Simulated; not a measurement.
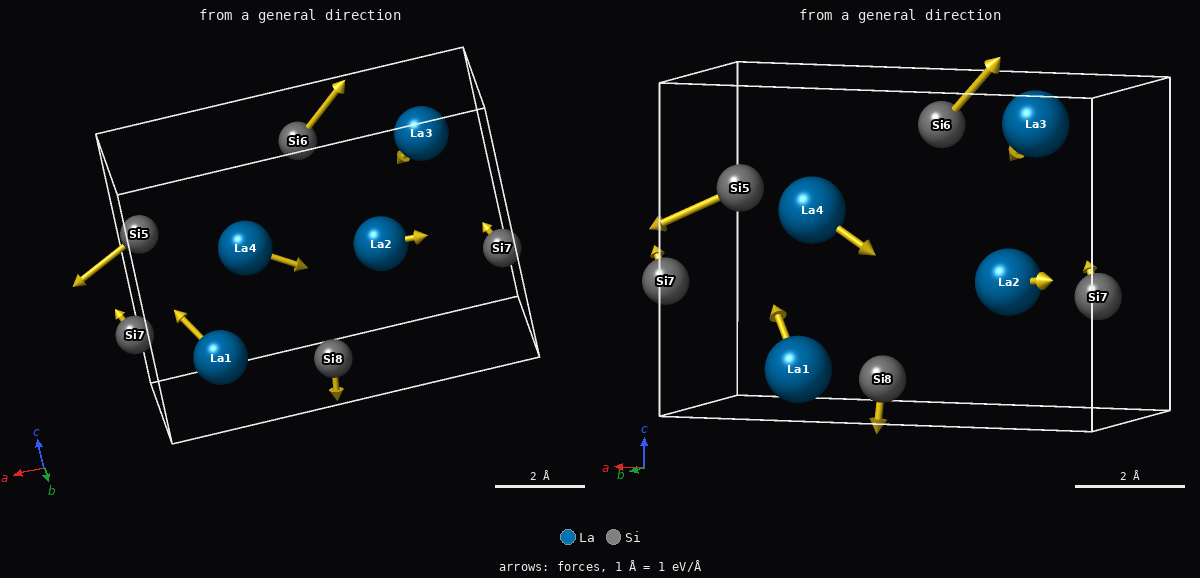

Spheres-only model, viewed from two general directions. The parallelepiped is the simulation cell. The arrows are the computed forces on the atoms.

System: LaSi. Results below were computed with an electronic-structure code, DFT r2SCAN, scalar-relativistic, plane waves, PAW; the settings were a kinetic-energy cutoff of 500 eV, k-points on a 4×8×6 grid, Gaussian smearing of 0.05 eV, no spin polarisation.

Q: Is the structure at rest?

A: No. The atoms still feel forces of up to about 1.5 eV/Å, far above a usual threshold of 0.01 to 0.03 eV/Å.

Q: Which atom is furthest from force balance?

A: Si5 and Si6, about 1.5 eV/Å.

Its origin is a structure type known for this compound. The cell was then strained or its atoms displaced on purpose. The program was used for an electronic-structure calculation on it.

Run time: the r2SCAN single point behind this (8 atoms in its input) needed 13 s on 4 threads of AMD EPYC 9R45 (Zen 5), with a peak memory of 1.4 GiB. The host was shared with other jobs. The program was a development build.
